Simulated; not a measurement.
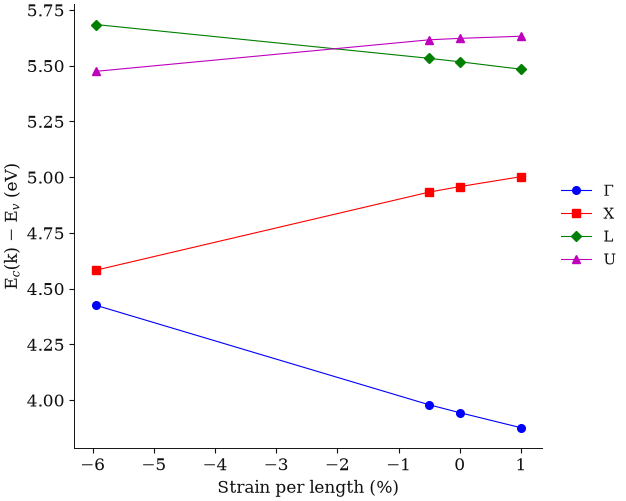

Lowest conduction level at each named k point, counted from the valence-band top at Γ. The names follow the standardised cell of this lattice; in reduced coordinates of the cell that was run, X is (0.5, 0, 0.5), L is (0.5, 0.5, 0.5) and U is (0.625, 0.25, 0.625).

System: rocksalt KI, space group Fm-3m, 2 atoms in the primitive cell, relaxed with r2SCAN; unstrained, cubic a = 7.089 Å. All lengths are scaled by the strain listed; symmetry fixes the atoms. Points keep the names and reduced coordinates of the unstrained primitive cell. Computed with an electronic-structure code: PBE, built-in PAW set, no spin polarisation, no spin-orbit coupling, 6×6×6 k mesh, 420 eV cutoff.

> How does each level move from −5.95 % to +1 %?

Γ falls by 0.55 eV, X rises by 0.42 eV, L falls by 0.20 eV and U rises by 0.16 eV.

> Which of these conduction levels is lowest, and does that change?

The lowest is the one at Γ, over the whole range, so among these points the gap stays direct.

> How fast do the levels move with strain?

Straight lines through the points have slopes of −80 at Γ, +62 at X, −28 at L and +24 at U (meV for each 1 % of strain).

The values:
```csv
strain,Γ (eV),X (eV),L (eV),U (eV)
−5.95 %,4.43,4.58,5.68,5.47
−0.5 %,3.98,4.93,5.53,5.62
0 %,3.94,4.96,5.52,5.62
+1 %,3.88,5.00,5.48,5.63
```

Spin-orbit coupling is left out, which matters for I. LDA, GGA and most meta-GGA functionals understate gaps.

Time and hardware: 4 timed runs behind this (PBE single point; inputs of 2 atoms) took 0.9 to 4.6 s of wall time each, on 2 to 4 threads of Arm Neoverse V2 or Intel Xeon Platinum 8259CL (Skylake/Cascade Lake), where recorded. Launch command of the longest: `dft run input.yaml --threads 2 --pin off --max-ram 2211MiB --backend cpu --events-out ev --progress --plain --runs-dir out`. Some hosts were shared with other jobs. The program was a development build.
